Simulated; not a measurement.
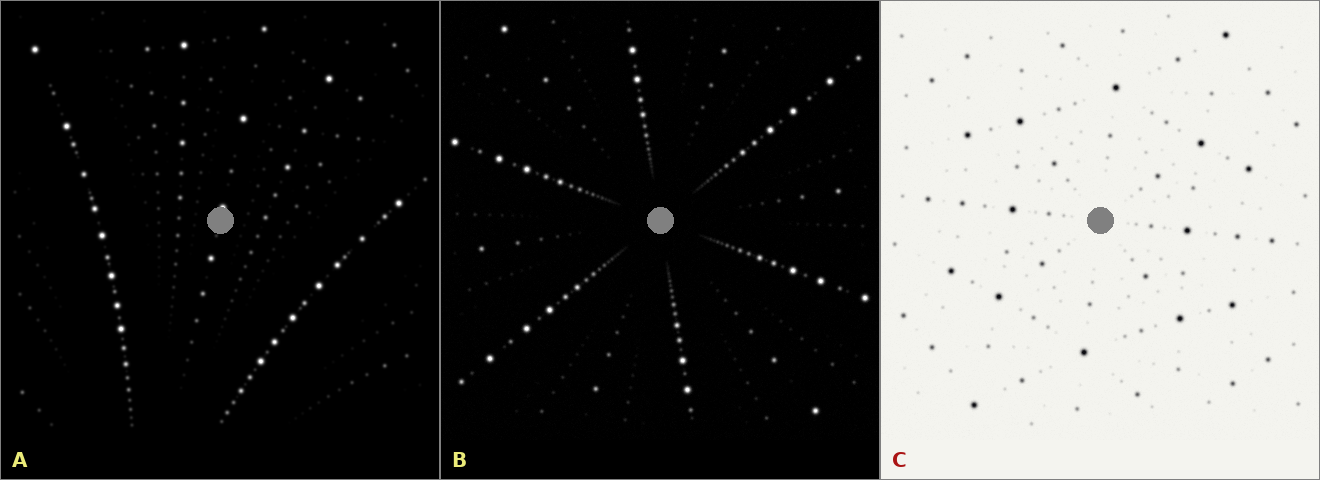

Simulated back-reflection Laue patterns (white X-rays, 0.45 to 2.2 Å, flat plate covering ±45° about the beam, kinematic intensities, seen from the source). Crystal: Ta, space group P6_3/mmc (No. 194), a = 2.836 Å, c = 5.076 Å (hexagonal axes). Structure: the input geometry of an electronic-structure calculation (not necessarily at equilibrium); the starting structure was generated, so it need not be a known form of this composition.

| atom | site | symmetry | x | y | z |
| --- | --- | --- | --- | --- | --- |
| Ta | 2c | -6m2 | 0.3333 | 0.6667 | 0.2500 |

> The directions [001], [100], [101] point towards the source, in some order. Which is which?

A: [101], symmetry m (one mirror line). B: [001], symmetry 6mm (a sixfold axis with mirror lines). C: [100], symmetry 2mm (a twofold axis with two mirror lines). The Laue class is 6/mmm.

Cost: the run behind this (2 atoms in its input) took 3.9 s (wall time) on 2 threads of Arm Neoverse V2. The host was shared with other jobs. The program was a development build.
